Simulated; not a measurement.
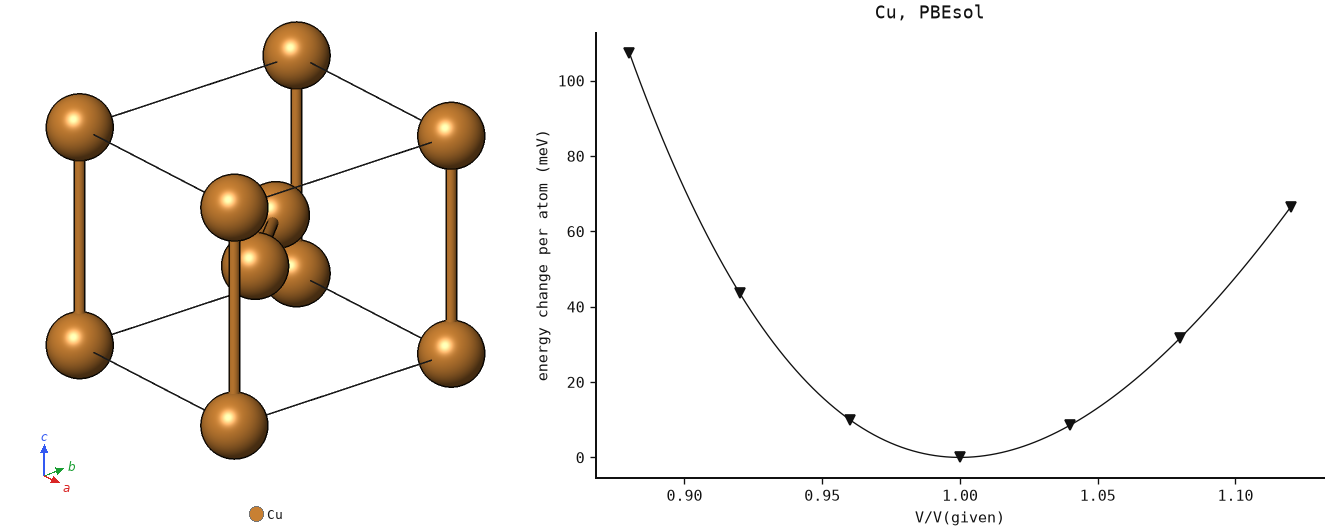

The picture above shows the energy change per atom against V/V(given) for Cu, space group P6/mmm (No. 191). The conventional cell is drawn beside the plot.

Starting cell:
```cif
data_structure
_symmetry_space_group_name_H-M 'P 1'
_symmetry_Int_Tables_number 1
_cell_length_a 4.0497
_cell_length_b 4.0497
_cell_length_c 2.4324
_cell_angle_alpha 90.000
_cell_angle_beta 90.000
_cell_angle_gamma 120.000
_cell_volume 34.55
loop_
_atom_site_label
_atom_site_type_symbol
_atom_site_fract_x
_atom_site_fract_y
_atom_site_fract_z
_atom_site_occupancy
Cu1 Cu 0.00000 0.00000 0.00000 1
Cu2 Cu 0.33333 0.66667 0.50000 1
Cu3 Cu 0.66667 0.33333 0.50000 1
```

How it was computed, with an electronic-structure code: plane-wave DFT, scalar-relativistic PAW made under PBE with cores redone for the functional, no dispersion; the given relaxed cell is scaled uniformly, energy at zero smearing counts from the unscaled cell, pressure at the given Fermi-Dirac smearing is positive in compression. Level: PBEsol, no spin polarisation.

- wave cutoff: 420 eV
- smearing width: 0.1 eV
- k mesh: 10×10×14

V(given) is 11.52 Å³/atom.

This calculation gives: equilibrium volume 11.52 Å³/atom and bulk modulus 161 GPa.

Now the level changes from PBEsol to BLYP, each curve being scaled from that level's own relaxed cell. What happens?

The equilibrium volume rises from 11.52 to 12.94 Å³/atom (+12 %) and the bulk modulus falls from 161 to 109 GPa (−32 %).

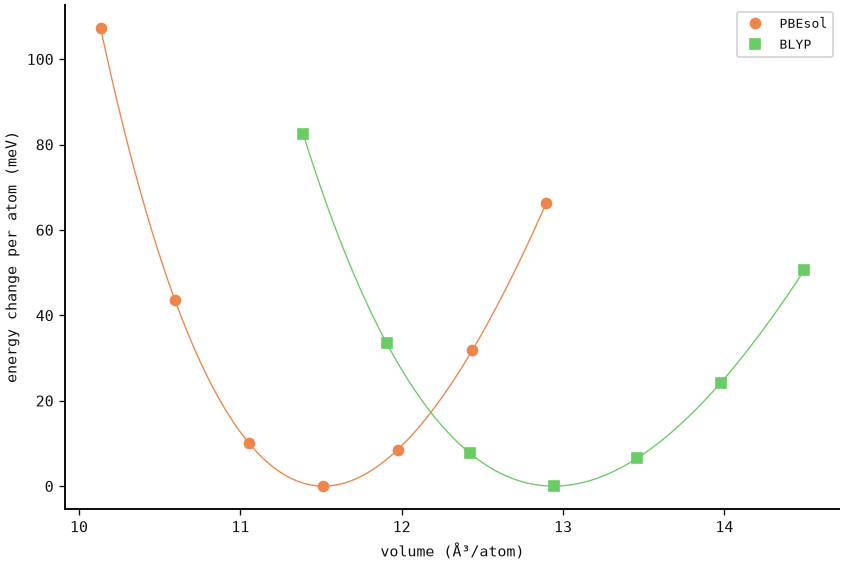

The two results together.

V0 and the bulk modulus come from third-order Birch–Murnaghan fits.

Wall times with 3 atoms in the input: PBEsol equation of state (7 runs), 1.5 to 2.2 s each on 2 threads (processor not recorded); BLYP equation of state (7 runs), 3.5 to 5.7 s each on 2 threads of Arm Neoverse V1. Each time covers all that its run computed. Some hosts were shared, and the program was a development build.
